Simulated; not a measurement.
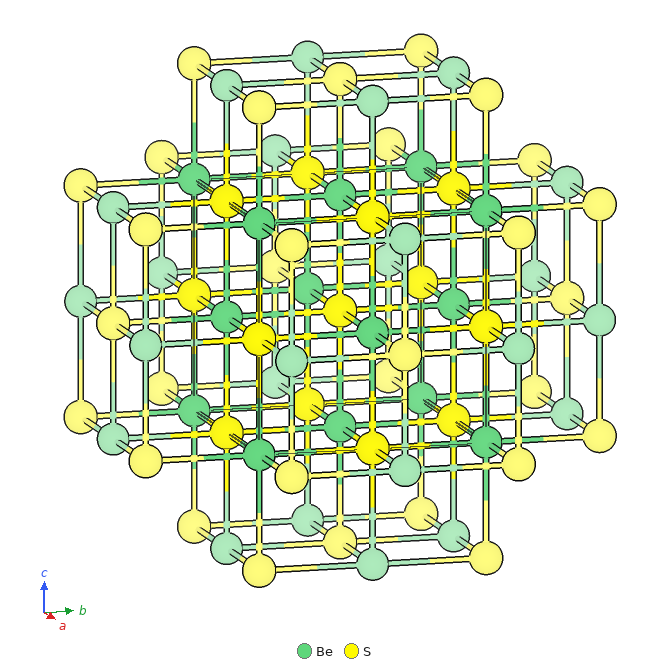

View slightly off an axis, drawn as a ball-and-stick model. Atoms at the boundary of the conventional unit cell (the box) are drawn once for each face, edge or corner they touch. The bonded neighbours beyond the faces are included, in fainter colours.

BeS, rock salt (NaCl type), space group Fm-3m (No. 225), a = 4.449 Å, b = 4.449 Å, c = 4.449 Å, α = 90.00°, β = 90.00°, γ = 90.00°. The structure was taken from a structure type filled with these elements by a generator (whether the compound takes this form wasn't checked). The cell was then strained or its atoms displaced on purpose. It was the input of a calculation with the program.

This one geometry was computed with an electronic-structure code (DFT, plane waves, PAW) at three levels of theory: r2SCAN, PBE and HSE06. It was relaxed with r2SCAN and then strained.

### Which level gives the highest pressure at this volume, and what does that say about its equilibrium volume?

Highest: r2SCAN (17.0 GPa), which points to the largest equilibrium volume. Lowest, with the smallest volume: HSE06 (15.1 GPa). Levels within 0.5 GPa of each other can't be told apart.

### How does the band gap change with the level of theory?

PBE: a gap of 1.01 eV, indirect; r2SCAN: a gap of 1.35 eV, indirect; HSE06: a gap of 1.79 eV, indirect.

### Collect the results in a table.

| level | cutoff (eV) | k-mesh of the run's cell | gap (eV) | pressure (GPa) |
| --- | --- | --- | --- | --- |
| r2SCAN | 500 | 10×10×10 | 1.35 | 17.0 |
| PBE | 420 | 10×10×10 | 1.01 | 16.1 |
| HSE06 | 420 | 6×6×6 | 1.79 | 15.1 |

Gaps are taken on the k-mesh, the band path or extra points of each run.

Wall times with 2 atoms in the input: PBE single point, 0.36 s; r2SCAN single point, 0.64 s; HSE06 single point, 7.1 s. They ran on 4 threads of Arm Neoverse V2. Launch command: `dft run input.yaml --threads 4 --pin off --max-ram 4608MiB --backend cpu --events-out ev --progress --plain --runs-dir out`. The times give a sense of scale, and aren't a controlled comparison. The hosts were shared, and the program was a development build.
